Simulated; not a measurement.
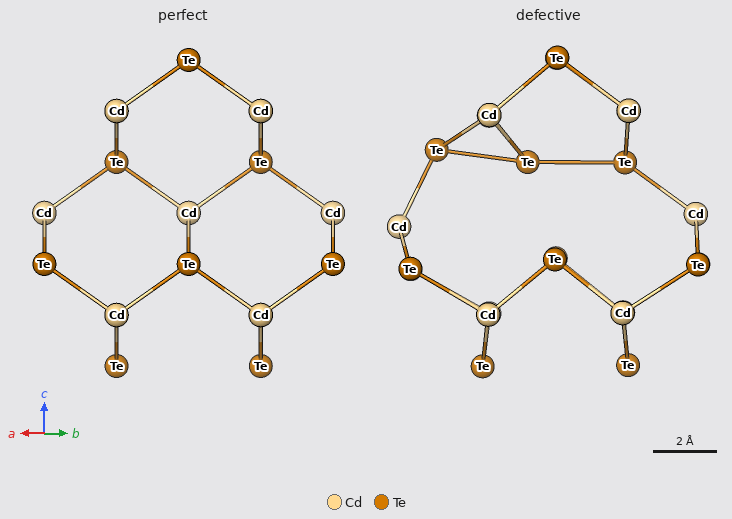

Left: perfect CdTe. Right: the same region with one point defect, after relaxing the atoms in a supercell of 64 sites. A ball-and-stick model of the atoms within 6.0 Å of one point, in a slice 5.0 Å thick across the line of sight, seen along [110].

These are results of DFT, PBEsol, PAW, plane waves, not measurements. Settings: plane-wave cutoff 420 eV; k-point mesh 1 × 1 × 1; mesh shifted by (0.25, 0.25, 0.25); no spin polarisation. Fermi-Dirac smearing of 0.01 eV. A uniform background neutralises the charged cell. The axes drawn are those of the host's conventional cell.

What kind of defect was made?

Answer. A cadmium atom is replaced by tellurium.

The charge state of the cell is −2.

What does the relaxation do around it?

Answer. In the host the Cd atom has 4 Te at 2.81 Å; the Te atom ends with 2 Cd at 2.91 Å, 2 Te at 2.92 to 3.10 Å. Of the host's atoms, a tellurium atom moves furthest from its site, by 1.51 Å. The Te atom itself moves about 1.83 Å from where it was put, the exact value depending on how a shift of the host is counted.

Limits of the set-up: the cell is charged, on a uniform background, and energies carry no finite-size correction.

Timing: the PBEsol relaxation behind this (64 atoms in its input) took 20 s on one NVIDIA GB200 GPU, with 8 threads of Arm Neoverse V2. Command: `dft run in.yaml --threads 8 --pin off --max-ram 118750MiB --runs-dir r --events-out ev --progress --plain --backend cuda --devices 0, --max-vram 170GiB`. The machine was shared, so the time is rough. The program was a development build.
